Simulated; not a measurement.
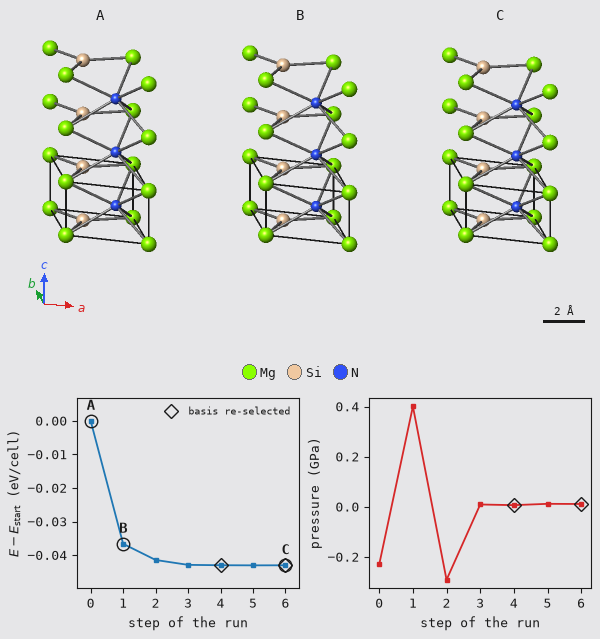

Frames of a relaxation of crystalline MgSiN (a generated structure, set up in P-6m2), marked on the history of the run. Style: ball-and-stick. Shown: the cell of the calculation, repeated 1 × 1 × 3 with one cell outlined, from a free direction.

Method: DFT PBE, scalar-relativistic, plane waves, PAW.

The input:
```yaml
crystal:
  lattice:
    - [4.3112390639, 0.0, 0.0]
    - [-2.155619532, 3.7336425512, 0.0]
    - [0.0, 0.0, 2.7524441916]
  atoms:
    - { symbol: Mg, position: [0.0, 0.0, 0.0] }
    - { symbol: Si, position: [0.3333333333, 0.6666666667, 0.0] }
    - { symbol: "N", position: [0.6666666667, 0.3333333333, 0.5] }
basis:
  ecutwfc: 420
kpoints:
  mp_grid: { grid: [12, 12, 16] }
hamiltonian:
  xc: pbe
scf:
  occupations: { method: gaussian, width: 0.1 }
output:
  forces: true
  stress: true
  eigenvalues: true
  write_density: true
  write_potential: true
  elf: true
  volumetric_format: npy
relax:
  adjacent_minimum: "off"
  f_tol: 0.01
  max_steps: 80
  cell: { stress_tol: 0.05 }
```

Command:
```bash
dft run input.yaml --threads 1 --pin off --max-ram 2560MiB --backend cpu --events-out ev --progress --plain --runs-dir out
```

Q: Describe the path.

A: Over 4 accepted moves (6 points after the start) the energy falls by 43.0 meV per cell of the calculation. All forces vanish by symmetry, so only the cell relaxes. Pressure: −0.23 GPa at the start and 0.01 GPa at the end. The SCF was repeated twice at an unchanged geometry on a basis and grid sized afresh for the cell, which shifted the energy by 0.1 meV per cell of the calculation at most. No atom moves by more than 0.005 Å relative to the cell. The drawn cell changes as follows: a = b 4.311 → 4.381 Å (+1.6 %), c 2.752 → 2.624 Å (−4.7 %); the volume changes by −1.6 %. Near-neighbour distances that change, for instance: Mg1–Mg1 2.752 → 2.624 Å, Mg1–Si2 2.489 → 2.529 Å, Mg1–N3 2.844 → 2.849 Å. The space group stays P-6m2 (No. 187). The run took 58 s on 1 thread of Intel(R) Xeon(R) 6975P-C (Granite Rapids), on a shared host, peak memory 0.45 GiB. Energy changes below include the shifts from bases selected anew. From step 0 to 1: volume −1.7 %, energy −36.6 meV per cell of the calculation. From step 1 to 6: energy −6.4 meV per cell of the calculation.
